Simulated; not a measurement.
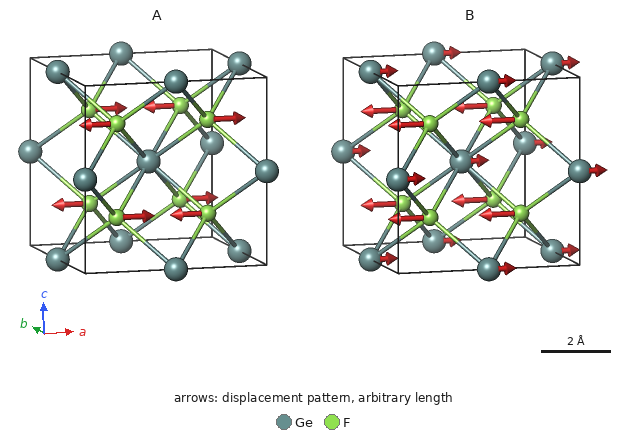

Modes of crystalline GeF$_{2}$ (a generated structure), space group Fm-3m (No. 225), at the zone centre (one member of each degenerate set). The red arrows give the relative displacements of the atoms. The picture is a ball-and-stick view of the conventional cell (4 times the calculation's cell), seen slightly off an axis. Lengths and directions refer to the drawn axes.

Level of theory: DFT PBE, scalar-relativistic, plane waves, PAW.

Frequencies are those without the non-analytic (LO–TO) term.

Which are infrared-active and which Raman-active?

A is T₂g, Raman-active by symmetry (251 cm⁻¹). B is T₁u, infrared-active by symmetry (121i cm⁻¹). The crystal has a centre of inversion, so no mode is both.

A run of the PBE phonon calculation behind this took 2.2 min of wall time on one thread of Intel Xeon Platinum 8259CL (Skylake/Cascade Lake), with a peak memory of 0.66 GiB. The host was shared, so the time is rough. The program was a development build.
